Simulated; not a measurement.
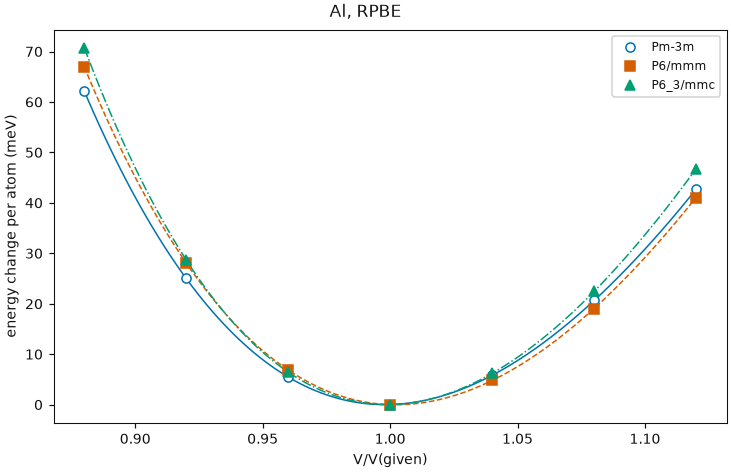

Plotted: energy change per atom against V/V(given), with one curve for each structure, for Al. Each energy curve has its own zero, so the curves don't rank the structures.

How it was computed, with an electronic-structure code: plane-wave DFT, scalar-relativistic PAW made under PBE with cores redone for the functional, no dispersion; the given relaxed cell is scaled uniformly, energy at zero smearing counts from the unscaled cell, pressure at the given Fermi-Dirac smearing is positive in compression. Level: RPBE, no spin polarisation.

- wave cutoff: 420 eV
- smearing width: 0.1 eV

Settings that differ: Pm-3m: k mesh 13×13×13; P6/mmm: k mesh 9×9×12; P6_3/mmc: k mesh 14×14×4; V(given) differs: Pm-3m 20.56 Å³/atom, P6/mmm 17.53 Å³/atom, P6_3/mmc 16.87 Å³/atom.

Tabulate the plotted points.

Pm-3m:
```
V/V(given)  energy change per atom (meV)
      0.88                         62.15
      0.92                         25.02
      0.96                          5.51
      1.00                          0.00
      1.04                          5.81
      1.08                         20.66
      1.12                         42.66
```

P6/mmm:
```
V/V(given)  energy change per atom (meV)
      0.88                         66.97
      0.92                         28.09
      0.96                          6.88
      1.00                          0.00
      1.04                          4.80
      1.08                         19.06
      1.12                         41.04
```

P6_3/mmc:
```
V/V(given)  energy change per atom (meV)
      0.88                         70.74
      0.92                         28.73
      0.96                          6.46
      1.00                          0.00
      1.04                          6.20
      1.08                         22.48
      1.12                         46.70
```

Time and hardware: 21 timed runs behind this (RPBE equation of state) took 0.32 to 2.3 s of wall time each (median 1.3 s), on 2 threads of various AMD EPYC and Intel Xeon processors. The hosts were shared with other jobs. The program was a development build.
